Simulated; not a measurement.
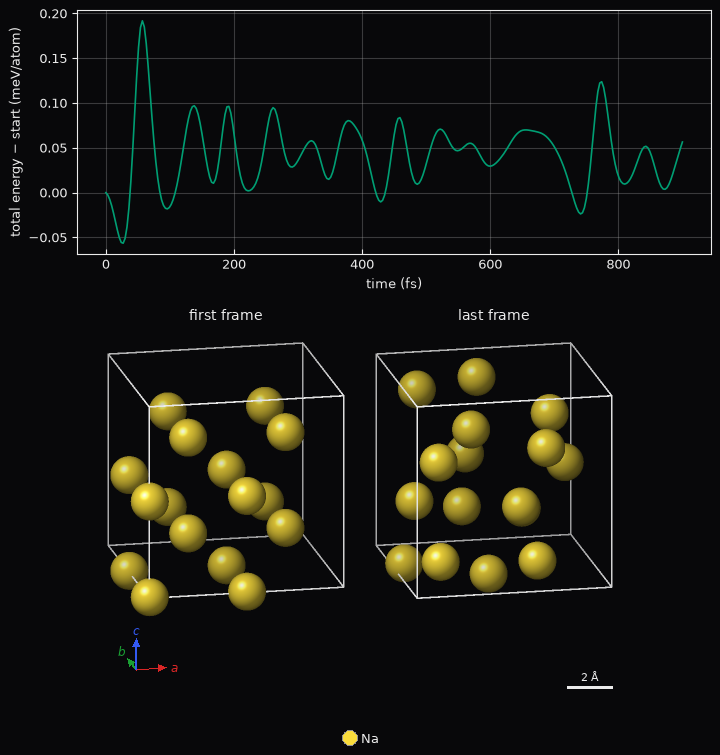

A Born-Oppenheimer molecular dynamics run of a 16-atom cell of Na, 900 fs long. The cell was cut from the bcc crystal. The picture is a spheres-only view of the simulation cell, seen slightly off an axis.

All numbers below come from DFT PBE, scalar-relativistic, plane waves, PAW. Settings: plane-wave cutoff 420 eV; k-point mesh 1 × 1 × 1; Fermi-Dirac smearing 0.11 eV; low-accuracy preset; volume 1.15 times that of the reference cell; constant energy (NVE); velocities drawn for 2600 K; time step 3 fs.

Question: Check the integration.

Answer: The total energy stays between −0.056 and 0.19 meV per atom of its start. A straight-line fit has a slope that amounts to −0.0014 meV per atom over 900 fs (under 0.1 % of the mean kinetic energy), and the ripple about it is 0.1 % of the kinetic energy's fluctuation. With a drift under 2 % and a ripple under 7 %, the integration is accurate. Over the second half the temperature averages 1164 K (spread ±169 K). The first frame carries almost no forces, so kinetic energy first flows into potential energy: the temperature drops from 2600 to 1082 K within 63 fs, and without a thermostat its mean stays below the start. The potential energy in the second half lies on average 174 meV per atom above the first frame.

Limits of the set-up: the k-point mesh may be coarse for a cell with partly filled bands; the program's low-accuracy preset was used.

Time and hardware: the PBE dynamics run behind this (16 atoms in its input) took 7.5 min (wall time) on one thread of Intel Xeon 6975P-C (Granite Rapids), with a peak memory of 0.7 GiB. The command was `dft run input.yaml --threads 1 --pin off --max-ram 3072MiB --backend cpu --events-out ev --progress --plain --runs-dir out`. The host was shared, so the time is rough. The program was a development build.
